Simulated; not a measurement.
One cell, run at 4 values of the k-point mesh.
Cl (Fd-3m, 2 atoms in the cell); the program, DFT, PBE, all-electron LAPW, scalar-relativistic; cutoff 170.06 eV, Fermi–Dirac smearing of 0.08 eV.
ΔE is the free energy less its value at the densest setting, 20×20×20.
Dashed lines or grey bands mark the tolerance: 1 meV/atom and 0.1 GPa.
Values: 4×4×4, 7×7×7, 10×10×10 and 20×20×20.

How do the results converge (to 1 meV/atom and 0.1 GPa)?

The free energy is within 1 meV/atom of the densest setting's value from 7×7×7 on. It is off by −2.5 meV/atom at 4×4×4. The pressure is within 0.1 GPa of the densest setting's value at every setting shown, 4×4×4 included. The largest deviation is 0.01 GPa.

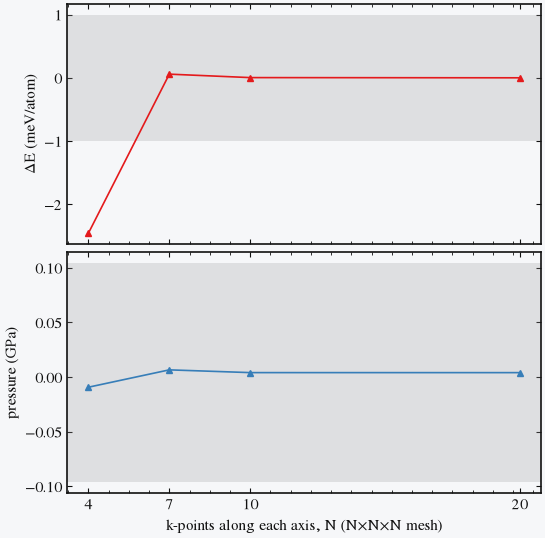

Run times: 4 timed runs behind this (inputs of 2 atoms) took 0.84 to 13 s of wall time each, on one thread of Intel Xeon 6975P-C (Granite Rapids). The hosts were shared, so the times are rough. The program was a development build.
